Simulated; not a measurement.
**Al₂InAs₃: geometry relaxation**

Al₂InAs₃ (I-4m2, 6 atoms in the cell), computed with DFT PBE, scalar-relativistic, plane waves, PAW, no spin polarisation.

The structure was made by a generator, so it may or may not be a known phase.

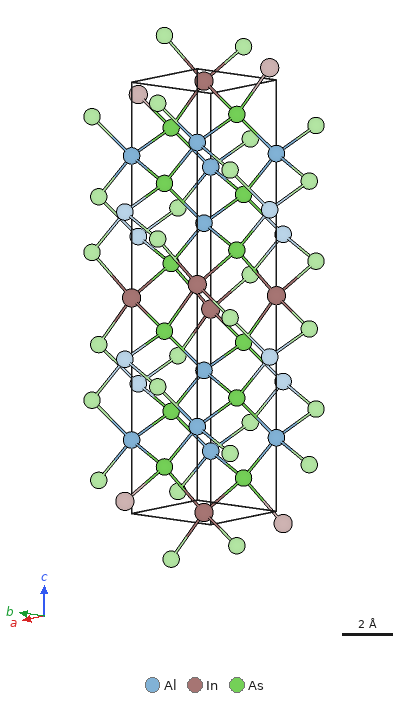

Fig. 1: The starting structure (ball-and-stick view of the cell 2 times as large as that of the calculation, set on its symmetry axes, seen at an oblique angle; neighbours outside the cell are drawn fainter). An atom can appear more than once, as a periodic image. Near neighbours in the periodic cell (some may lie outside the picture): Al has 4 As at 2.49 to 2.50 Å; In has 4 As at 2.64 Å; As has 2 Al at 2.49 Å and 2 In at 2.64 Å; As has 4 Al at 2.50 Å.

### Input
```yaml
crystal:
  lattice:
    - [-2.0750727, 2.0750727, 8.8307467]
    - [2.0750727, -2.0750727, 8.8307467]
    - [2.0750727, 2.0750727, -8.8307467]
  atoms:
    - { symbol: Al, position: [0.829335, 0.829335, 0.0] }
    - { symbol: Al, position: [0.170665, 0.170665, 0.0] }
    - { symbol: In, position: [0.5, 0.5, 0.0] }
    - { symbol: As, position: [0.407304, 0.907304, 0.5] }
    - { symbol: As, position: [0.092696, 0.592696, 0.5] }
    - { symbol: As, position: [0.75, 0.25, 0.5] }
basis:
  ecutwfc: 420
kpoints:
  mp_grid: { grid: [10, 10, 10] }
hamiltonian:
  xc: pbe
scf:
  occupations: { method: gaussian, width: 0.02 }
output:
  forces: true
  stress: true
  eigenvalues: true
  write_density: true
  write_potential: true
  elf: true
  volumetric_format: npy
relax:
  adjacent_minimum: "off"
  f_tol: 0.01
  max_steps: 80
  cell: { stress_tol: 0.05 }
```

Run as:
```bash
dft run input.yaml --threads 4 --pin off --max-ram 8192MiB --backend cpu --events-out ev --progress --plain --runs-dir out
```

### Output
```
basis.fft_grid_basis auto: the FFT boxes are laid along the combinations [[1, -1, 0], [0, 1, 0], [1, 0, 1]] of the cell's own vectors, 5.869, 9.306 and 4.150 Å long. The dense box has 40×64×30 points. Along the cell's own vectors, as sized, it would have 64×64×64, 3.41 times as many. Of the 8 symmetry operations that the crystal satisfies within crystal.symmetry.tolerance (time reversal apart; of a slab, those that keep its plane) the dense box along the cell's own vectors carries 8, and the one as laid loses 7 of those. basis.fft_grid_basis: typed keeps the cell's own vectors: state it where this run's energies or levels are differenced outside the engine with another run's, or held beside a run that keeps those vectors. Those combinations have planes normal to reciprocal vector 3, as the cell's own vectors have. Each planar average written beside output.write_density, output.write_potential has a row for each plane of the box: 30. The volumetric files lie along those combinations, not along the cell's own vectors: a cube or XSF file states them, and fields.json those of NumPy files.
Engine: dft, aarch64-unknown-linux-gnu
Pseudopotentials: kind: paw
Pseudopotential: Al, paw, valence charge 3, recommended cutoff 420 eV (normal), Al.paw
Pseudopotential: In, paw, valence charge 13, recommended cutoff 420 eV (normal), In.paw
Pseudopotential: As, paw, valence charge 15, recommended cutoff 420 eV (normal), As.paw
Functional definition: PBE
  parameter kappa = 0.804
  parameter beta = 0.06672455060314922
  exchange = pbe_x(kappa = kappa, mu = beta*pi^2/3)
  correlation = pbe_c(beta = beta)
Crystal: 6 atoms, lattice volume = 152.098 Å³
Basis set: ecut = 420 eV, 2985 PW (Γ), FFT grids on a1−a2, a2, a1+a3, exchange–correlation on 80×128×60 points (8 copies of the dense FFT grid, shifted against one another)
Bands: 39, of which v1, the nominal top of the filled ones, is band 32 counted from 1 (31 counted from 0)
Symmetry: 8 space group operations
Space group: I-4m2 (ITA 119), of the structure as read, at distance tolerance 5.3e-5 Å
k-points: 102 of 1000 (time reversal used)
Non-local potential: Al, projectors of the file, l = 0: 2, l = 1: 2, l = 2: 1
Non-local potential: In, projectors of the file, l = 0: 2, l = 1: 2, l = 2: 2, l = 3: 2
Non-local potential: As, projectors of the file, l = 0: 2, l = 1: 2, l = 2: 3, l = 3: 1
PAW form: soft (Blöchl's): semilocal exchange-correlation on the pseudo side does not see the compensation charge
PAW one-centre angular grid: Al, 110 points (default); XC on 64 Gauss nodes
PAW one-centre angular grid: In, 590 points (default); XC on 64 Gauss nodes
PAW one-centre angular grid: As, 590 points (default); XC on 64 Gauss nodes
Initial density: superposition of atomic densities (neutral atoms: chi_scale 0, normalization atom), corrected by the library's trained network
Initial wavefunctions: pseudopotential atomic-orbital guess
Functional: x = pbe(κ = 0.804, μ = 0.2195149727645171), c = pbe(β = 0.06672455060314922)
SCF iter   1: F=—  HF=-21243.613629 eV  |F-HF|=—  |Δ(HF+E_count)|=         —  Δρ=1.96e-3  dr2=1.14e-2  ethr=1.77e-3  ⟨swp⟩=7.6  Hψ=17059  notcnv=0
preconditioner: auto → Resta (q_TF=auto, 2.362 Å⁻¹)  ε∞=3.5  [insulator: Δε(μ)=0.829 eV  Ē_g=11.078 eV  σ=0.020 eV  W_gap=1.00  n_scr=42 (ndim 8)  ℏωp=17.6 eV  f_vac=0.035  D(μ)=0.00/eV (n_scr^D=0)  ε∞_Penn≈3.5]
SCF iter   2: F=—  HF=-21243.609491 eV  |F-HF|=—  |Δ(HF+E_count)|=   4.14e-3  Δρ=1.01e-3  dr2=2.77e-3  ethr=1.79e-5  ⟨swp⟩=2.0  Hψ=7040  notcnv=0  defer=188
SCF iter   3: F=—  HF=-21243.609108 eV  |F-HF|=—  |Δ(HF+E_count)|=   3.83e-4  Δρ=3.65e-4  dr2=3.29e-4  ethr=4.32e-6  ⟨swp⟩=2.0  Hψ=6043  notcnv=0  defer=188
SCF iter   4: F=—  HF=-21243.609095 eV  |F-HF|=—  |Δ(HF+E_count)|=   1.34e-5  Δρ=1.41e-4  dr2=4.63e-5  ethr=5.15e-7  ⟨swp⟩=3.0  Hψ=7149  notcnv=0  defer=188
SCF iter   5: F=—  HF=-21243.609130 eV  |F-HF|=—  |Δ(HF+E_count)|=   3.47e-5  Δρ=4.63e-5  dr2=4.86e-6  ethr=7.24e-8  ⟨swp⟩=3.0  Hψ=7053  notcnv=0  defer=188
SCF iter   6: F=—  HF=-21243.609135 eV  |F-HF|=—  |Δ(HF+E_count)|=   5.51e-6  Δρ=1.88e-5  dr2=5.51e-7  ethr=7.60e-9  ⟨swp⟩=2.0  Hψ=7054  notcnv=0  defer=188
SCF iter   7: F=-21243.609136 eV  HF=-21243.609136 eV  |F-HF|=6.58e-8  |Δ(HF+E_count)|=   7.40e-7  Δρ=4.46e-6  dr2=3.00e-8  ethr=1.56e-10  ⟨swp⟩=12.9  Hψ=28951  notcnv=0
SCF 1 converged in 7 iterations: F = -21243.609136 eV  dr2 = 3.00e-8
  Residual-converged pass: ⟨swp⟩=1.0  Hψ=4387  notcnv=0  max |occ|·‖R‖ = 7.1e-9 eV (tolerance 1.0e-8 eV)  dr2=3.00e-8  dr2_onsite=2.46e-8  max |Δocc| = 2.4e-201
  greatest PAW one-centre occupation: 0.999 electrons in one spin orbital (limit 2), on the As atom at site 3 (counted from 0), in its partial waves of l = 2
relax step   1: F+E_penalty+E_count = -21243.60913608 eV  Δ(F+E_penalty+E_count) = +0.000e0 eV  max|allowed force component| = 2.273e-3 eV/Å  Δτ_max = 0.0000 Å  P = -0.006 GPa  Ω = 152.098 Å³  (7 SCF iters, dr2 threshold 1.00e-7 eV, accepted)
Initial density: handed on by an earlier stage of this run
Initial wavefunctions: pseudopotential atomic-orbital guess (no wavefunctions were taken with the density)
iter 1 solved again at ethr=2.63e-7 eV; its pass at ethr=3.10e-3 eV (dr2=1.68e-4 eV) is discarded
SCF iter   1: F=—  HF=-21243.609133 eV  |F-HF|=—  |Δ(HF+E_count)|=         —  Δρ=4.20e-6  dr2=2.81e-8  ethr=2.63e-7  ⟨swp⟩=3.0  Hψ=26038  notcnv=0
eigensolver tolerance schedule: the retry pair's looser diagonalisation over-reported the residual by 5984.06 of it (diagonalisation noise at 1.03 of the residual, at the tolerance the schedule requests for it); recorded, not acted on — ethr = c·dr2/N_el stays at c = 1.0e-1
preconditioner: auto → Resta (q_TF=auto, 2.362 Å⁻¹)  ε∞=3.5  [insulator: Δε(μ)=0.839 eV  Ē_g=11.079 eV  σ=0.020 eV  W_gap=1.00  n_scr=42 (ndim 8)  ℏωp=17.6 eV  f_vac=0.029  D(μ)=0.00/eV (n_scr^D=0)  ε∞_Penn≈3.5]
SCF iter   2: F=—  HF=-21243.609136 eV  |F-HF|=—  |Δ(HF+E_count)|=   3.52e-6  Δρ=3.00e-6  dr2=1.37e-8  ethr=4.39e-11  ⟨swp⟩=3.0  Hψ=8516  notcnv=0
SCF iter   3: F=—  HF=-21243.609136 eV  |F-HF|=—  |Δ(HF+E_count)|=   3.07e-8  Δρ=1.61e-6  dr2=4.23e-9  ethr=2.15e-11  ⟨swp⟩=2.0  Hψ=5187  notcnv=0
SCF iter   4: F=—  HF=-21243.609136 eV  |F-HF|=—  |Δ(HF+E_count)|=   1.70e-8  Δρ=3.64e-7  dr2=3.30e-10  ethr=6.60e-12  ⟨swp⟩=2.0  Hψ=5202  notcnv=0
SCF iter   5: F=-21243.609136 eV  HF=-21243.609136 eV  |F-HF|=1.09e-11  |Δ(HF+E_count)|=  7.17e-10  Δρ=1.23e-7  dr2=3.55e-11  ethr=1.00e-12  ⟨swp⟩=4.2  Hψ=20399  notcnv=0
SCF 2 converged in 5 iterations: F = -21243.609136 eV  dr2 = 3.55e-11
  greatest PAW one-centre occupation: 0.999 electrons in one spin orbital (limit 2), on the As atom at site 4 (counted from 0), in its partial waves of l = 2
relax step   2: F+E_penalty+E_count = -21243.60913611 eV  Δ(F+E_penalty+E_count) = -2.794e-8 eV  max|allowed force component| = 2.299e-3 eV/Å  Δτ_max = 0.0000 Å  P = -0.006 GPa  Ω = 152.098 Å³  stress off target by 5.72e-3 GPa  SCF on the basis re-selected at this cell (its energy is not comparable with the rows above)  (5 SCF iters)
```

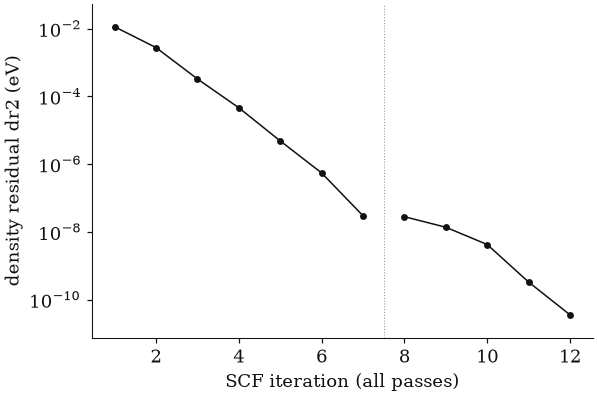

Fig. 2: Convergence of the self-consistent field: density residual dr2 against the SCF iteration. The dotted lines part the SCF passes of the relaxation: geometry steps, rejected trials and re-solves on a re-selected basis. The passes take 7 and 5 iterations.

```
basis re-selected at this cell: Δ(F+E_penalty+E_count) = -2.794e-8 eV, ΔP = +0.000 GPa vs the last step (what re-selecting the basis moved, of the pressure what is left beyond the Pulay correction that the steps carried, after the strain that the cell walked since its last selection, with what the two solves' SCF thresholds leave and, on support functions, any second-order correction that the steps lacked; it is no measure of the basis error at this ecutwfc). This SCF's stress stands 5.72e-3 GPa from its target on what of the cell is left free (relax.cell.stress_tol is 5.00e-2 GPa) and its largest allowed force component is 2.30e-3 eV/Å (relax.f_tol is 1.00e-2 eV/Å): within both
SCF converged after 5 iterations
Free energy (F): -21243.609136 eV
Harris-Foulkes:  -21243.609136 eV  (|F-HF|=1.09e-11)
Internal energy: -21243.609136 eV  (E = F + TS)
E sigma→0 (E₀):  -21243.609136 eV
Fermi energy:    6.931156 eV
--- Per-component energies (eV) ---
  E_band       = -874.967963
  E_kinetic    = 596.902770
  E_local      = -7823.115965  (includes V_loc(G=0)·N_el)
  E_nonlocal   = -1623.512452
  E_hartree    = 3992.711473
  E_xc         = -531.097411
  E_vxc        = -393.352726  (∫ρ·V_xc dr)
  E_paw        = -10596.816734  (= ΣΔE_a)
  E_vpaw       = 382.687381  (= ΣTr[D̂ρ^β])
  E_aug_tail   = 0.000048  (compensation charges beyond the density's cutoff)
  E_ewald      = -5258.680864
  E_smearing   = -0.000000  (= −TS)
  E_closure    = 0.000000  (closes the sum)
  Σ components = -21243.609136   (vs F -21243.609136, Δ=0.00e0)
--- Forces (eV/Å), atoms counted from 1 ---
  atom   1  Al     0.00000000     0.00000000    -0.00229931
  atom   2  Al    -0.00000000    -0.00000000     0.00229931
  atom   3  In    -0.00000000    -0.00000000     0.00000000
  atom   4  As     0.00000000     0.00000000    -0.00146882
  atom   5  As     0.00000000     0.00000000     0.00146882
  atom   6  As     0.00000000    -0.00000000     0.00000000
  max |Σ_I F_I| component: 1.39e-17 eV/Å
--- Stress (GPa, compression-positive) ---
       -0.005505       0.000000      -0.000000
        0.000000      -0.005505       0.000000
       -0.000000       0.000000      -0.005724
  P = ⅓ Tr σ = -0.0056 GPa (-0.056 kbar)
--- Band table (eV; the first three rows and the last of 102) ---
  k-point 0: bands = ["-28.1529", "-28.1529", "-28.1487", "-28.1485", "-28.1365", "-28.1365", "-28.1314", "-28.1312", "-28.1303", "-28.1303", "-28.0887", "-28.0833", "-28.0833", "-28.0792", "-28.0748", "-7.7130", "-7.5747", "-7.5747", "-7.5136", "-7.5032", "-5.1735", "-3.9767", "-3.9543", "1.8106", "2.3484", "4.4546", "4.4546", "4.8774", "4.8774", "6.3203", "6.5115", "6.5115", "7.3505", "8.1969", "8.6088", "9.1789", "9.6253", "10.5791", "10.5791"]
  k-point 1: bands = ["-28.1529", "-28.1529", "-28.1486", "-28.1484", "-28.1365", "-28.1365", "-28.1314", "-28.1313", "-28.1303", "-28.1303", "-28.0886", "-28.0833", "-28.0833", "-28.0792", "-28.0747", "-7.7050", "-7.5861", "-7.5776", "-7.5107", "-7.5067", "-5.0481", "-3.9018", "-3.8943", "1.6951", "2.1958", "4.1996", "4.2494", "4.7214", "4.7485", "5.3856", "6.0645", "6.2061", "8.5452", "8.8126", "9.2585", "9.6167", "10.0173", "10.1746", "11.0600"]
  k-point 2: bands = ["-28.1530", "-28.1529", "-28.1483", "-28.1482", "-28.1366", "-28.1365", "-28.1315", "-28.1314", "-28.1300", "-28.1300", "-28.0882", "-28.0833", "-28.0833", "-28.0793", "-28.0746", "-7.6879", "-7.6141", "-7.5793", "-7.5162", "-7.5032", "-4.6910", "-3.7394", "-3.7068", "1.4705", "1.8373", "3.5964", "3.6230", "3.8072", "4.7988", "5.0562", "5.4537", "5.5957", "9.2592", "9.4358", "10.2063", "10.3534", "10.5786", "10.8336", "11.1399"]
  k-point 101: bands = ["-28.1529", "-28.1529", "-28.1487", "-28.1485", "-28.1364", "-28.1364", "-28.1314", "-28.1312", "-28.1303", "-28.1303", "-28.0887", "-28.0833", "-28.0833", "-28.0792", "-28.0748", "-7.7135", "-7.5747", "-7.5747", "-7.5134", "-7.5032", "-4.8844", "-4.7775", "-3.3459", "1.0102", "4.0413", "4.2496", "4.2496", "4.4236", "5.4832", "5.4832", "5.9635", "5.9635", "7.9869", "8.5997", "9.3013", "9.5399", "9.5763", "9.7983", "11.7308"]
--- Relaxed structure (1 steps of the walk, 1 accepted, 1 SCFs on fresh bases) ---
  F+E_penalty+E_count = -21243.60913611 eV   max|allowed force component| = 2.299e-3 eV/Å   (the final SCF, on the basis selected at the relaxed cell)
  cell:  # Å, volume = 152.0982 Å³
    - [-2.0750727, 2.0750727, 8.8307467]
    - [2.0750727, -2.0750727, 8.8307467]
    - [2.0750727, 2.0750727, -8.8307467]
  atoms:
    - { symbol: Al, position: [0.8293349999999998, 0.8293349999999998, 0.0] }
    - { symbol: Al, position: [0.17066499999999998, 0.17066499999999998, 0.0] }
    - { symbol: In, position: [0.4999999999999999, 0.4999999999999999, 0.0] }
    - { symbol: As, position: [0.40730399999999994, 0.9073039999999999, 0.5] }
    - { symbol: As, position: [0.09269600000000003, 0.592696, 0.5] }
    - { symbol: As, position: [0.75, 0.2499999999999999, 0.5000000000000001] }
```

### Trajectory as extended XYZ (Å, eV, eV/Å), 2 frames, from step=1 to step=2
```
6
Lattice="-2.0751 2.0751 8.8307 2.0751 -2.0751 8.8307 2.0751 2.0751 -8.8307" Properties=species:S:1:pos:R:3:forces:R:3 step=1 energy=-21243.60914 pressure_GPa=-0.01
Al    0.0000    0.0000   14.6473    0.0000   0.0000  -0.0023
Al    0.0000    0.0000    3.0142    0.0000   0.0000   0.0023
In    0.0000    0.0000    8.8307    0.0000   0.0000   0.0000
As    2.0751    0.0000    7.1936    0.0000   0.0000  -0.0014
As    2.0751    0.0000    1.6372    0.0000   0.0000   0.0014
As    0.0000    2.0751    4.4154    0.0000   0.0000   0.0000
6
Lattice="-2.0751 2.0751 8.8307 2.0751 -2.0751 8.8307 2.0751 2.0751 -8.8307" Properties=species:S:1:pos:R:3:forces:R:3 step=2 energy=-21243.60914 pressure_GPa=-0.01
Al    0.0000    0.0000   14.6473    0.0000   0.0000  -0.0023
Al    0.0000    0.0000    3.0142    0.0000   0.0000   0.0023
In    0.0000    0.0000    8.8307    0.0000   0.0000   0.0000
As    2.0751    0.0000    7.1936    0.0000   0.0000  -0.0015
As    2.0751    0.0000    1.6372    0.0000   0.0000   0.0015
As    0.0000    2.0751    4.4154    0.0000   0.0000   0.0000
```

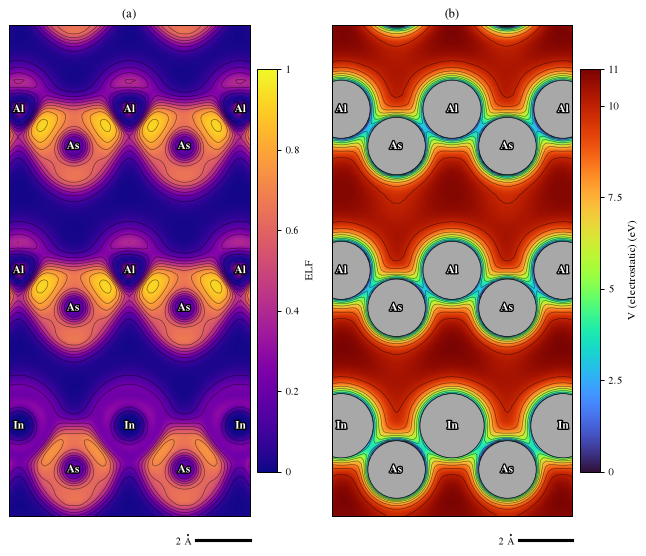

Fig. 3: (a) ELF; (b) electrostatic potential (local pseudopotential plus Hartree) felt by an electron on the (010) plane of the conventional cell. Grey discs, where drawn, cover atomic cores. Al–As (2.50 Å): the ELF peaks at about 0.90 between the atoms, as expected for localised, shared-pair bonding. In–As (2.64 Å): the ELF peaks at about 0.75 between the atoms, which marks a covalent bond. Outside the cores the potential energy rises away from the atoms and is highest about 2.5 Å from the nearest atoms; outside the discs it spans about 10 eV, and its zero is arbitrary. The fields are those of the smooth PAW valence density.

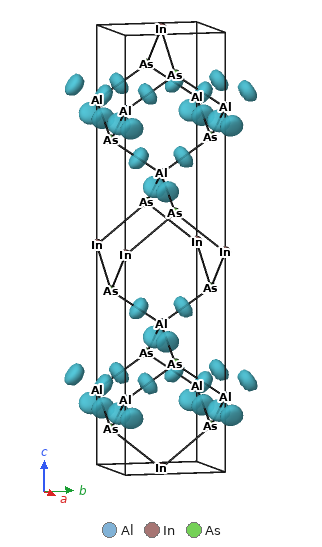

Fig. 4: Isosurface of the ELF at 0.85 (cyan), seen slightly off an axis. Core shells and regions of very low density are left out. Sticks mark near contacts. The outline is the cell set on symmetry axes. Along the contacts the grid gives the following. Al–As (2.49 Å): the ELF peaks at about 0.90 between the atoms, which marks a shared electron pair.

### Results in brief

```tsv
quantity	value
outcome	converged
space group (tolerance 0.01 Å)	I-4m2 (119)
electrons treated	64
free energy	−21243.6091 eV
Fermi energy	6.931 eV
gap on the k-point mesh	0.84 eV
pressure	−0.01 GPa
final volume	152.10 Å³
largest force (length of the vector) at the end	0.002 eV/Å
final cell	a = 9.306 Å, b = 9.306 Å, c = 9.306 Å, α = 154.23°, β = 154.23°, γ = 36.76°
hardware	4 threads of Arm Neoverse V2, 24 GiB of memory available, shared host
wall time	37 s (CPU time 2.4 min)
peak memory	0.79 GiB
```
